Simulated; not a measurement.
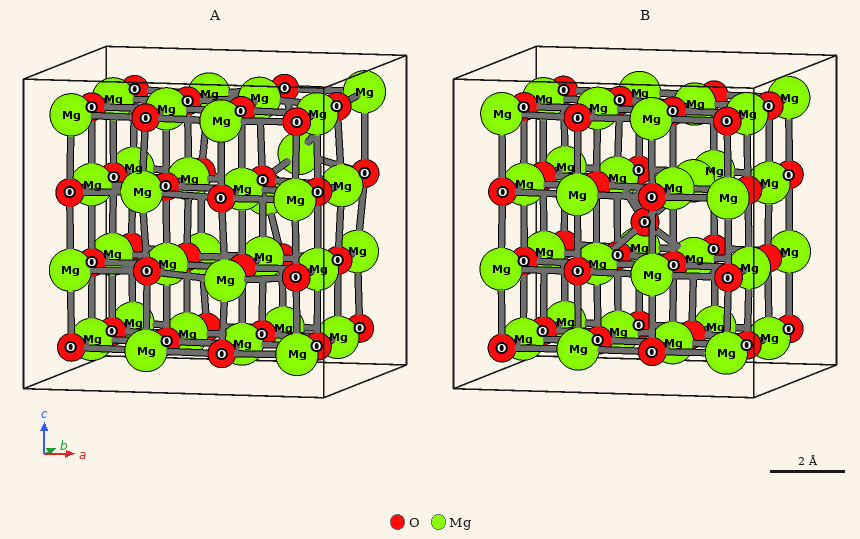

Two geometries of a defect cell of composition O₃₂Mg₃₃, drawn at one scale. One is the start of a relaxation, the other its converged end. The picture is a ball-and-stick view of the cell of the calculation (origin shifted), seen slightly off an axis.

Method: DFT, PBEsol, PAW, plane waves. Settings: plane-wave cutoff 420 eV; k-point mesh 1 × 1 × 1; mesh shifted by (0.25, 0.25, 0.25); no spin polarisation; atoms relaxed in a fixed cell; force threshold 0.03 eV/Å; at most 80 steps.

Q: Which one is relaxed?

A: Structure A is the relaxed one. The largest move is that of an O atom, 1.77 Å roughly along [1 1 1]. By element the largest moves are O 1.77 Å, Mg 1.70 Å. The lattice vectors keep their values. Near-neighbour distances that change, for instance: Mg–O 1.819 → 3.595 Å, Mg–Mg 2.105 → 3.698 Å, Mg–O 3.522 → 2.216 Å, Mg–O 3.489 → 2.211 Å. New near contacts form: Mg–O (2.99 → 1.87 Å), Mg–O (3.00 → 1.87 Å), Mg–O (3.49 → 2.21 Å), Mg–O (3.52 → 2.22 Å). Near contacts open: Mg–O (1.82 → 3.59 Å), Mg–O (2.08 → 3.15 Å), Mg–O (2.11 → 3.16 Å). Among the angles between lasting bonds that change: Mg–O–Mg 70.3° → 157.1°, O–Mg–O 123.9° → 179.8°, O–Mg–O 124.5° → 172.2°. After 15 geometry steps the energy has fallen by 13.381 eV per cell of the calculation. The largest force component goes from 7.5 to 0.014 eV/Å. The run took 15 s on 1 × NVIDIA GB300 Max-Q with 8 threads of Arm Neoverse-V2, peak memory 1.8 GiB.

Limits of the set-up: the periodic images lie only 8.4 Å apart, so the values are limited by the cell's size.
